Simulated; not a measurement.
ZrSe2: geometry relaxation (part 1 of 2)

- system: ZrSe2 (P-3m1, 3 atoms in the cell)
- method: DFT PBEsol, scalar-relativistic, plane waves, PAW, no spin polarisation

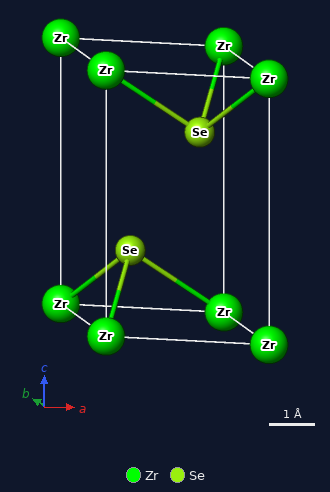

*The input geometry (ball-and-stick view of the cell of the calculation, seen slightly off an axis).*

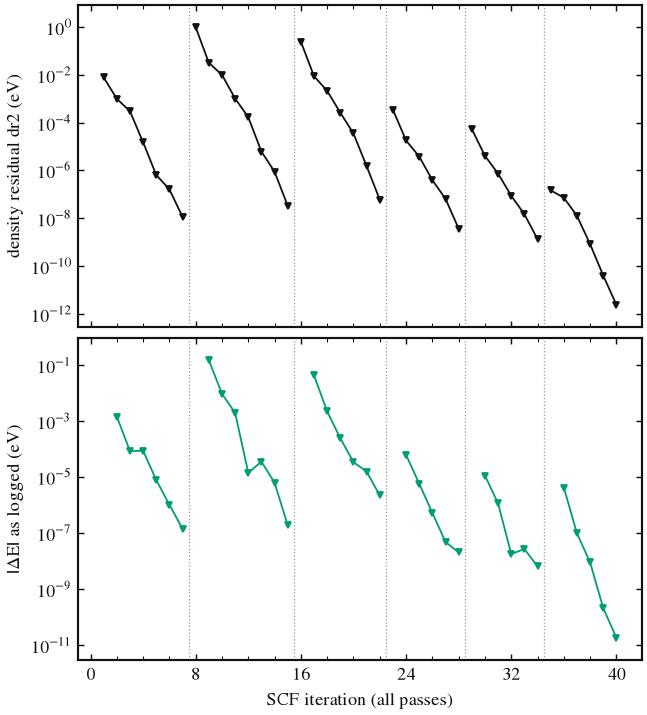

*Convergence of the self-consistent field: density residual dr2 and size of the energy change against the SCF iteration. The dotted lines part the SCF passes of the relaxation: geometry steps, rejected trials and re-solves on a re-selected basis.*

The 6 passes take 6 to 8 iterations each, 40 in all.

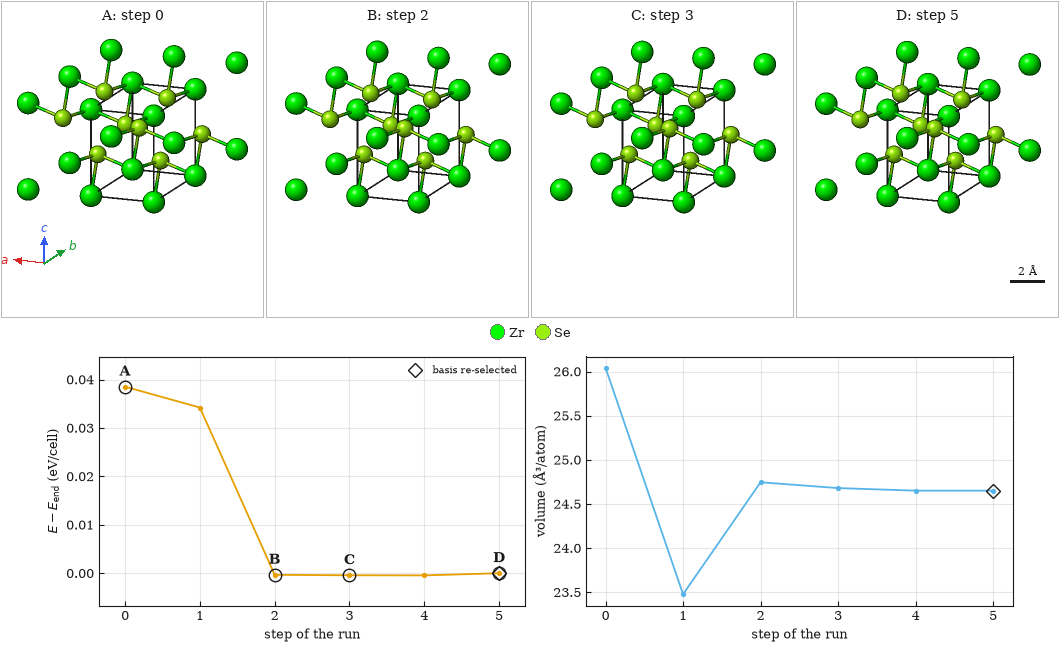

*Frames of the relaxation (ball-and-stick view of the cell of the calculation, repeated 2 × 2 × 1, seen at an oblique angle) above the curves, on which the letters mark them (the first geometry is step 0 here and step 1 in the log).*

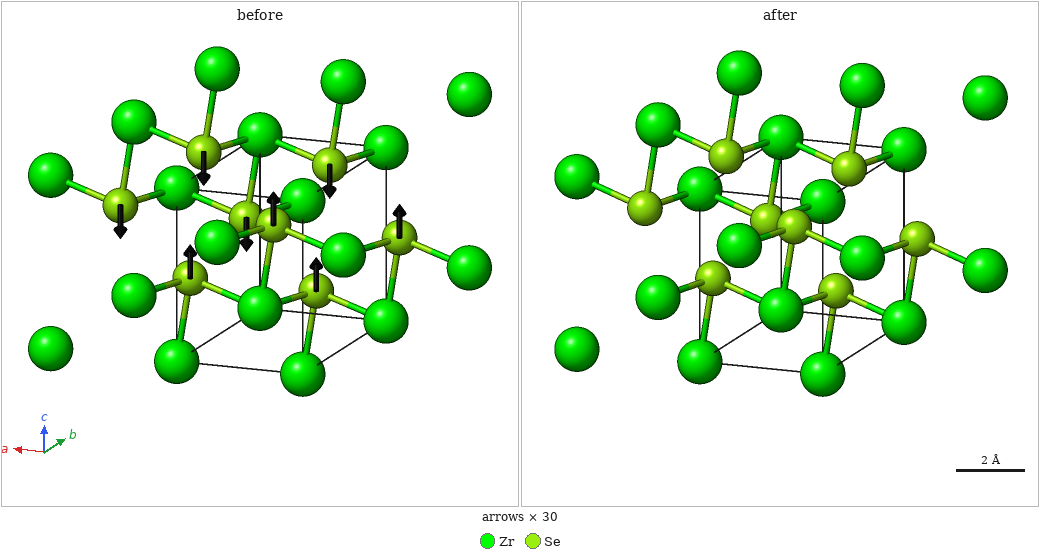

*Before (left) and after (right) the relaxation, at one scale (ball-and-stick view of the cell of the calculation, repeated 2 × 2 × 1, seen at an oblique angle). The black arrows give the displacements (without the part carried along by the change of the cell), magnified 30 times.*

The largest moves relative to the cell, 0.040 Å, are those of Se2 and Se3. Zr stays in place. The volume changes by −5.3 %, with a = b 3.824 → 3.730 Å (−2.5 %), c 6.169 → 6.139 Å (−0.5 %). Among the contacts that change: Zr1–Se2 2.700 → 2.675 Å. The space group stays P-3m1 (No. 164). The energy falls by 39.0 meV per cell of the calculation in 4 geometry steps. The largest force component goes from 0.098 to 0.00033 eV/Å. The pressure goes from −2.54 to 0.00 GPa. A last SCF at the same geometry on a re-selected plane-wave basis shifts the energy by +0.4 meV per cell of the calculation. (Atoms are counted from 1 in the order of the input.)

These pictures come from the run below.

### Input file
```yaml
crystal:
  lattice:
    - [3.8240542392, 0.0, 0.0]
    - [-1.9120271196, 3.3117281167, 0.0]
    - [0.0, 0.0, 6.1689931595]
  atoms:
    - { symbol: Zr, position: [0.0, 0.0, 0.0] }
    - { symbol: Se, position: [0.3333333333, 0.6666666667, 0.252] }
    - { symbol: Se, position: [0.6666666667, 0.3333333333, 0.748] }
basis:
  ecutwfc: 420
  ecutrho_ratio: 4
kpoints:
  mp_grid: { grid: [10, 10, 6] }
hamiltonian:
  xc: pbesol
scf:
  occupations: { method: gaussian, width: 0.05 }
output:
  forces: true
  stress: true
  eigenvalues: true
relax:
  f_tol: 0.01
  max_steps: 60
  cell: { stress_tol: 0.04 }
```

Command:
```bash
dft run input.yaml --threads 8 --pin off --max-ram 15360MiB --backend cpu --events-out ev --progress --plain --runs-dir out
```

### What the program printed
```
Engine: dft, x86_64-unknown-linux-gnu
Pseudopotentials: kind: paw
Pseudopotential: Zr, paw, valence charge 12, recommended cutoff 420 eV (normal), Zr.paw
Pseudopotential: Se, paw, valence charge 16, recommended cutoff 420 eV (normal), Se.paw
Functional definition: PBEsol
  exchange = pbesol_x
  correlation = pbesol_c
Crystal: 3 atoms, lattice volume = 78.126 Å³
Basis set: ecut = 420 eV, 1545 PW (Γ), exchange–correlation on 54×54×90 points (8 copies of the dense FFT grid, shifted against one another)
Bands: 27, of which v1, the nominal top of the filled ones, is band 22 counted from 1 (21 counted from 0)
Symmetry: 12 space group operations
Space group: P-3m1 (ITA 164), of the structure as read, at distance tolerance 4.3e-5 Å
k-points: 72 of 600
Non-local potential: Zr, projectors of the file, l = 0: 3, l = 1: 2, l = 2: 2, l = 3: 2
Non-local potential: Se, projectors of the file, l = 0: 2, l = 1: 2, l = 2: 3, l = 3: 1
PAW form: soft (Blöchl's): semilocal exchange-correlation on the pseudo side does not see the compensation charge
PAW frozen core: Zr, regenerated for the run's functional, and the local potential with it (the file was generated under x = pbe(κ = 0.804, μ = 0.2195149727645171), c = pbe(β = 0.06672455060314922))
PAW frozen core: Se, regenerated for the run's functional, and the local potential with it (the file was generated under x = pbe(κ = 0.804, μ = 0.2195149727645171), c = pbe(β = 0.06672455060314922))
PAW one-centre angular grid: Zr, 590 points (default); XC on 64 Gauss nodes
PAW one-centre angular grid: Se, 590 points (default); XC on 64 Gauss nodes
Initial density: superposition of atomic densities (neutral atoms: chi_scale 0, normalization atom), corrected by the library's trained network
Initial wavefunctions: pseudopotential atomic-orbital guess
Functional: x = pbesol(κ = 0.804, μ = 0.12345679012345678), c = pbesol(β = 0.046)
SCF iter   1: F=—  HF=-14981.046642 eV  |F-HF|=—  |Δ(HF+E_count)|=         —  Δρ=2.49e-3  dr2=7.76e-3  ethr=1.77e-3  ⟨swp⟩=5.8  Hψ=7369  notcnv=0
preconditioner: auto → Resta (q_TF=auto, 2.479 Å⁻¹)  ε∞=5.7  [insulator: Δε(μ)=0.266 eV  Ē_g=7.775 eV  σ=0.050 eV  W_gap=1.00  n_scr=22 (ndim 8)  ℏωp=16.8 eV  f_vac=0.064  D(μ)=0.00/eV (n_scr^D=0)  ε∞_Penn≈5.7]
SCF iter   2: F=—  HF=-14981.045194 eV  |F-HF|=—  |Δ(HF+E_count)|=   1.45e-3  Δρ=1.25e-3  dr2=1.00e-3  ethr=1.76e-5  ⟨swp⟩=2.9  Hψ=4138  notcnv=0  defer=26
SCF iter   3: F=—  HF=-14981.045278 eV  |F-HF|=—  |Δ(HF+E_count)|=   8.47e-5  Δρ=6.18e-4  dr2=2.98e-4  ethr=2.28e-6  ⟨swp⟩=2.0  Hψ=2254  notcnv=0  defer=26
SCF iter   4: F=—  HF=-14981.045365 eV  |F-HF|=—  |Δ(HF+E_count)|=   8.67e-5  Δρ=1.05e-4  dr2=1.51e-5  ethr=6.77e-7  ⟨swp⟩=2.0  Hψ=2452  notcnv=0  defer=26
SCF iter   5: F=—  HF=-14981.045373 eV  |F-HF|=—  |Δ(HF+E_count)|=   7.84e-6  Δρ=2.76e-5  dr2=6.43e-7  ethr=3.44e-8  ⟨swp⟩=2.0  Hψ=2466  notcnv=0  defer=26
SCF iter   6: F=—  HF=-14981.045374 eV  |F-HF|=—  |Δ(HF+E_count)|=   1.02e-6  Δρ=9.79e-6  dr2=1.62e-7  ethr=2.27e-10  ⟨swp⟩=7.6  Hψ=8294  notcnv=0
SCF iter   7: F=-14981.045374 eV  HF=-14981.045374 eV  |F-HF|=5.71e-10  |Δ(HF+E_count)|=   1.42e-7  Δρ=2.71e-6  dr2=1.13e-8  ethr=2.27e-10  ⟨swp⟩=4.9  Hψ=7800  notcnv=0
SCF 1 converged in 7 iterations: F = -14981.045374 eV  dr2 = 1.13e-8
  greatest PAW one-centre occupation: 1.000 electrons in one spin orbital (limit 2), on the Se atom at site 2 (counted from 0), in its partial waves of l = 2
relax step   1: F+E_penalty+E_count = -14981.04537412 eV  Δ(F+E_penalty+E_count) = +0.000e0 eV  max|allowed force component| = 9.847e-2 eV/Å  Δτ_max = 0.0000 Å  P = -2.537 GPa  Ω = 78.126 Å³  (7 SCF iters, dr2 threshold 1.00e-7 eV, accepted)
Crystal: 3 atoms, lattice volume = 70.432 Å³
Basis set: ecut = 420 eV, 1353 PW (Γ), exchange–correlation on 54×54×90 points (8 copies of the dense FFT grid, shifted against one another)
Initial density: handed on by an earlier stage of this run
Initial wavefunctions: those handed on with the density
iter 1 solved again at ethr=2.22e-3 eV; its pass at ethr=3.10e-3 eV (dr2=9.77e-1 eV) is discarded
SCF iter   1: F=—  HF=-14981.210618 eV  |F-HF|=—  |Δ(HF+E_count)|=         —  Δρ=1.78e-2  dr2=9.82e-1  ethr=2.22e-3  ⟨swp⟩=1.0  Hψ=9827  notcnv=0
preconditioner: auto → Resta (q_TF=auto, 2.523 Å⁻¹)  ε∞=5.9  [insulator: Δε(μ)=0.123 eV  Ē_g=7.969 eV  σ=0.050 eV  W_gap=0.80  n_scr=22 (ndim 8)  ℏωp=17.7 eV  f_vac=0.022  D(μ)=0.31/eV (n_scr^D=0)  ε∞_Penn≈5.9]
SCF iter   2: F=—  HF=-14981.060946 eV  |F-HF|=—  |Δ(HF+E_count)|=   1.50e-1  Δρ=5.65e-3  dr2=3.17e-2  ethr=2.22e-3  ⟨swp⟩=2.2  Hψ=2660  notcnv=0
SCF iter   3: F=—  HF=-14981.051586 eV  |F-HF|=—  |Δ(HF+E_count)|=   9.36e-3  Δρ=2.61e-3  dr2=9.93e-3  ethr=7.20e-5  ⟨swp⟩=2.0  Hψ=3960  notcnv=0  defer=16
SCF iter   4: F=—  HF=-14981.049628 eV  |F-HF|=—  |Δ(HF+E_count)|=   1.96e-3  Δρ=9.06e-4  dr2=1.02e-3  ethr=2.26e-5  ⟨swp⟩=2.0  Hψ=2704  notcnv=0  defer=16
SCF iter   5: F=—  HF=-14981.049642 eV  |F-HF|=—  |Δ(HF+E_count)|=   1.41e-5  Δρ=4.21e-4  dr2=1.69e-4  ethr=2.32e-6  ⟨swp⟩=2.9  Hψ=3363  notcnv=0  defer=16
SCF iter   6: F=—  HF=-14981.049677 eV  |F-HF|=—  |Δ(HF+E_count)|=   3.55e-5  Δρ=9.26e-5  dr2=6.13e-6  ethr=3.84e-7  ⟨swp⟩=2.0  Hψ=2497  notcnv=0  defer=16
SCF iter   7: F=—  HF=-14981.049684 eV  |F-HF|=—  |Δ(HF+E_count)|=   6.24e-6  Δρ=2.88e-5  dr2=8.82e-7  ethr=1.39e-8  ⟨swp⟩=2.0  Hψ=2635  notcnv=0  defer=16
SCF iter   8: F=-14981.049684 eV  HF=-14981.049684 eV  |F-HF|=4.72e-8  |Δ(HF+E_count)|=   1.89e-7  Δρ=5.49e-6  dr2=3.30e-8  ethr=6.82e-10  ⟨swp⟩=5.7  Hψ=8335  notcnv=0
SCF 2 converged in 8 iterations: F = -14981.049684 eV  dr2 = 3.30e-8
relax step   2: F+E_penalty+E_count = -14981.04968392 eV  Δ(F+E_penalty+E_count) = -4.310e-3 eV  max|allowed force component| = 5.860e-3 eV/Å  Δτ_max = 0.0820 Å  P = +2.249 GPa  Ω = 70.432 Å³  energy of the carried Pulay correction = +8.888e-4 eV  (8 SCF iters, dr2 threshold 3.00e-7 eV, accepted)
Crystal: 3 atoms, lattice volume = 74.237 Å³
Basis set: ecut = 420 eV, 1449 PW (Γ), exchange–correlation on 54×54×90 points (8 copies of the dense FFT grid, shifted against one another)
iter 1 solved again at ethr=5.54e-4 eV; its pass at ethr=3.10e-3 eV (dr2=2.44e-1 eV) is discarded
SCF iter   1: F=—  HF=-14981.129434 eV  |F-HF|=—  |Δ(HF+E_count)|=         —  Δρ=8.80e-3  dr2=2.44e-1  ethr=5.54e-4  ⟨swp⟩=1.0  Hψ=9744  notcnv=0
preconditioner: auto → Resta (q_TF=auto, 2.501 Å⁻¹)  ε∞=5.5  [insulator: Δε(μ)=0.246 eV  Ē_g=8.132 eV  σ=0.050 eV  W_gap=1.00  n_scr=22 (ndim 8)  ℏωp=17.2 eV  f_vac=0.047  D(μ)=0.00/eV (n_scr^D=0)  ε∞_Penn≈5.5]
SCF iter   2: F=—  HF=-14981.086617 eV  |F-HF|=—  |Δ(HF+E_count)|=   4.28e-2  Δρ=2.50e-3  dr2=8.76e-3  ethr=5.54e-4  ⟨swp⟩=2.1  Hψ=2687  notcnv=0
SCF iter   3: F=—  HF=-14981.084415 eV  |F-HF|=—  |Δ(HF+E_count)|=   2.20e-3  Δρ=1.16e-3  dr2=2.13e-3  ethr=1.99e-5  ⟨swp⟩=2.9  Hψ=3718  notcnv=0
SCF iter   4: F=—  HF=-14981.084172 eV  |F-HF|=—  |Δ(HF+E_count)|=   2.42e-4  Δρ=4.67e-4  dr2=2.59e-4  ethr=4.85e-6  ⟨swp⟩=2.0  Hψ=2527  notcnv=0
SCF iter   5: F=—  HF=-14981.084207 eV  |F-HF|=—  |Δ(HF+E_count)|=   3.42e-5  Δρ=1.76e-4  dr2=3.52e-5  ethr=5.89e-7  ⟨swp⟩=2.0  Hψ=2463  notcnv=0
SCF iter   6: F=—  HF=-14981.084222 eV  |F-HF|=—  |Δ(HF+E_count)|=   1.56e-5  Δρ=4.33e-5  dr2=1.51e-6  ethr=8.00e-8  ⟨swp⟩=2.0  Hψ=2530  notcnv=0
SCF iter   7: F=-14981.084225 eV  HF=-14981.084225 eV  |F-HF|=9.97e-8  |Δ(HF+E_count)|=   2.20e-6  Δρ=7.63e-6  dr2=6.01e-8  ethr=6.82e-10  ⟨swp⟩=5.5  Hψ=8305  notcnv=0
SCF 3 converged in 7 iterations: F = -14981.084225 eV  dr2 = 6.01e-8
relax step   3: F+E_penalty+E_count = -14981.08422461 eV  Δ(F+E_penalty+E_count) = -3.454e-2 eV  max|allowed force component| = 9.309e-3 eV/Å  Δτ_max = 0.0456 Å  P = -0.123 GPa  Ω = 74.237 Å³  energy of the carried Pulay correction = +4.379e-4 eV  (7 SCF iters, dr2 threshold 3.00e-7 eV, accepted)
Crystal: 3 atoms, lattice volume = 74.039 Å³
iter 1 solved again at ethr=7.68e-7 eV; its pass at ethr=3.10e-3 eV (dr2=3.38e-4 eV) is discarded
```

The PBEsol cell relaxation behind this (3 atoms in its input) needed 2.6 s of wall time on 8 threads of AMD EPYC 9R45 (Zen 5), with a peak memory of 0.63 GiB. The host was shared, so the time is rough. The program was a development build.
